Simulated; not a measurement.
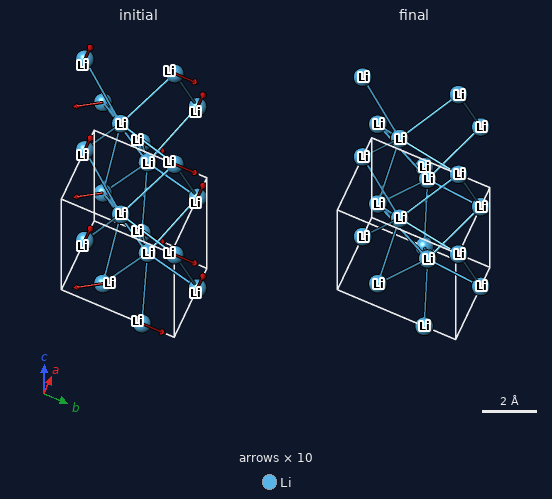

The structure of a crystal of Li (built on the random type) before (left) and after (right) a relaxation, at one scale. The red arrows give the displacements (the part carried along by the change of the cell is left out), 10 times their true length.

Style: ball-and-stick. Shown: the cell of the calculation, repeated 1 × 1 × 2 with one cell outlined, from a free direction.

Case: random cell with space group P321 (No. 150).

Theory: DFT PBE, scalar-relativistic, plane waves, PAW.

Input file:
```yaml
crystal:
  lattice:
    - [5.6965438091, 0.0, 0.0]
    - [-2.8482719046, 4.9333516525, 0.0]
    - [0.0, 0.0, 3.8122537637]
  atoms:
    - { symbol: Li, position: [0.3333333333, 0.6666666667, 0.5] }
    - { symbol: Li, position: [0.6666666667, 0.3333333333, 0.5] }
    - { symbol: Li, position: [0.0, 0.7143055231, 0.0] }
    - { symbol: Li, position: [0.2856944769, 0.2856944769, 0.0] }
    - { symbol: Li, position: [0.7143055231, 0.0, 0.0] }
basis:
  ecutwfc: 420
kpoints:
  mp_grid: { grid: [9, 9, 10] }
hamiltonian:
  xc: pbe
scf:
  occupations: { method: gaussian, width: 0.1 }
output:
  forces: true
  stress: true
  eigenvalues: true
relax:
  adjacent_minimum: "off"
  f_tol: 0.01
  max_steps: 80
  cell: { stress_tol: 0.05 }
```

**Summarise the run.**

The largest moves relative to the cell, 0.12 Å, are those of Li3, Li4 and Li5. Li3 goes along +b. The drawn cell changes as follows: a = b 5.697 → 5.971 Å (+4.8 %), c 3.812 → 3.355 Å (−12.0 %); the volume changes by −3.3 %. Some distances before and after: Li3–Li4 2.819 → 2.741 Å, Li1–Li3 2.798 → 2.784 Å. Bond angles that change, for instance: Li3–Li1–Li3 85.9° → 74.1°, Li3–Li1–Li4 78.7° → 87.5°, Li1–Li3–Li2 128.3° → 119.5°. The space group stays P-62m (No. 189). Over 6 accepted moves (8 points after the start) the energy falls by 5.1 meV per atom. The largest force component goes from 0.002 to 0.00013 eV/Å. The pressure goes from −0.14 to 0.00 GPa. The line search rejected the trial step at point 5 of the run, counted from 0. The SCF was repeated once at an unchanged geometry on a basis and grid sized afresh for the cell, which shifted the energy by less than 0.05 meV per atom at most.

The PBE cell relaxation behind this (5 atoms in its input) took 55 s of wall time on one thread (processor not recorded). The program was a development build.
